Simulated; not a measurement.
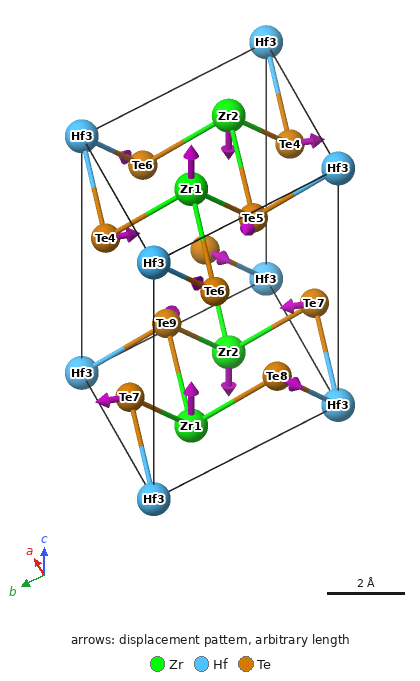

Phonons of solid HfZr2Te6 (a generated structure), at the zone centre. The optical levels lie at 59, 63, 78 (×2), 85 (×2), 97 (×2), 105 (×2), 111 (×2), 112 (×2), 125, 128, 135, 136, 153, 161 (×2), 180 (×2), 198 cm⁻¹. One mode is drawn. The purple arrows give the relative displacements of the atoms. A ball-and-stick model of the cell of the calculation, seen from a free direction.

These are results of an electronic-structure code, DFT PBE, scalar-relativistic, plane waves, PAW, not measurements. Set-up: plane-wave cutoff 420 eV; k-point mesh 6 × 6 × 6; occupations fermi dirac; smearing width 0.15 eV; no spin polarisation.

The frequencies depend somewhat on the k-mesh and the smearing.

Q: Which of these frequencies is the drawn mode's?

A: The level at 63 cm⁻¹. This is the A₂g mode, optical level 2 of 16, counted from below, silent by symmetry (neither infrared- nor Raman-active). The Hf atoms stay at rest; atoms of one kind move against one another, with no net shift of any sublattice; it mainly bends the Te–Zr, Hf–Te bonds; the kinetic energy is shared as Te 64 %, Zr 36 %.

Limits of the set-up: without a dispersion correction the spacing of layers or molecules that only dispersion holds together is unreliable.

The PBE phonon run behind this took 39 min of wall time on 4 threads of Arm Neoverse V1, with a peak memory of 6.6 GiB. Command: `dft run input.yaml --threads 4 --pin off --max-ram 8192MiB --backend cpu --events-out ev --progress --plain --runs-dir out`. The host was shared with other jobs. The program was a development build.
